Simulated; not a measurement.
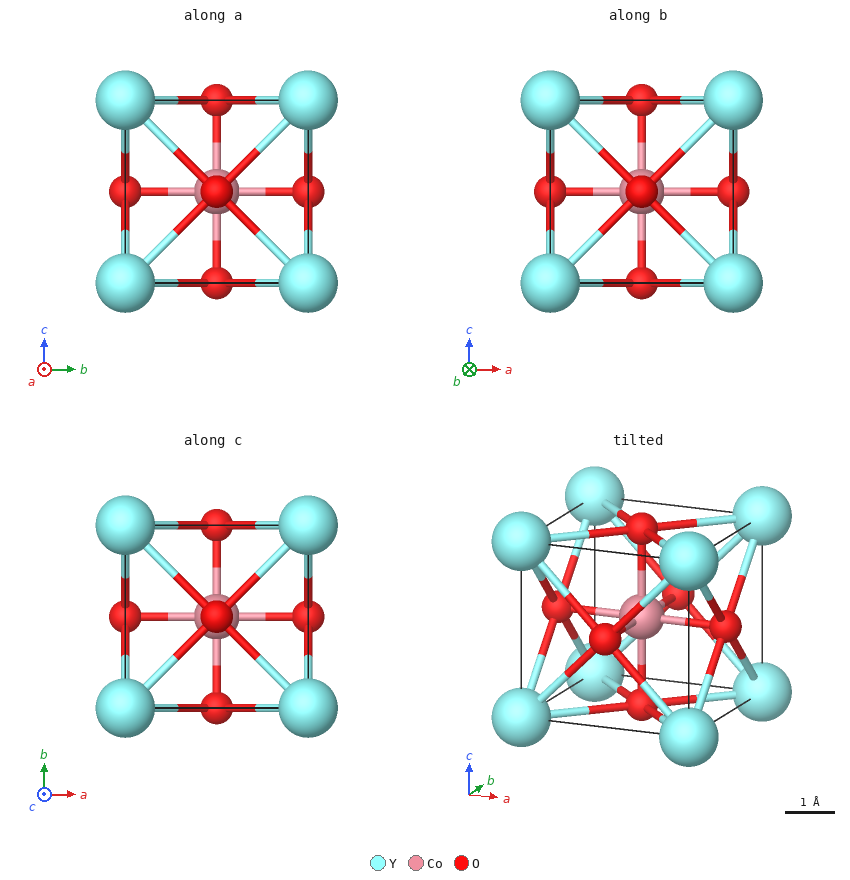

Structure drawing (ball-and-stick), viewed along the a axis, along the b axis, along the c axis and slightly off an axis. Lines trace the edges of the conventional unit cell.

Lattice parameters: a = 3.7344 Å, b = 3.7344 Å, c = 3.7344 Å, α = 90.000°, β = 90.000°, γ = 90.000°.

### Write down what is shown as a CIF in P1 with every atom of the cell.

```cif
data_structure
_symmetry_space_group_name_H-M 'P 1'
_symmetry_Int_Tables_number 1
_cell_length_a 3.7344
_cell_length_b 3.7344
_cell_length_c 3.7344
_cell_angle_alpha 90.000
_cell_angle_beta 90.000
_cell_angle_gamma 90.000
_cell_volume 52.08
loop_
_atom_site_label
_atom_site_type_symbol
_atom_site_fract_x
_atom_site_fract_y
_atom_site_fract_z
_atom_site_occupancy
Y1 Y 0.0000 0.0000 0.0000 1
Co1 Co 0.5000 0.5000 0.5000 1
O1 O 0.5000 0.5000 0.0000 1
O2 O 0.0000 0.5000 0.5000 1
O3 O 0.5000 0.0000 0.5000 1
```

Where the cell comes from: a generated cell, made by putting these elements into a known structure type (the compound may or may not exist in this form). No relaxation was applied. A calculation with the program used it as input.

At this level of theory the cell isn't at rest (stretched, at -6 GPa), so its distances can differ from those at equilibrium, the more so the softer the solid.

Timing: the run behind this (10 atoms in its input) took 2.8 min (wall time) on 2 threads (processor not recorded). The program was a development build.
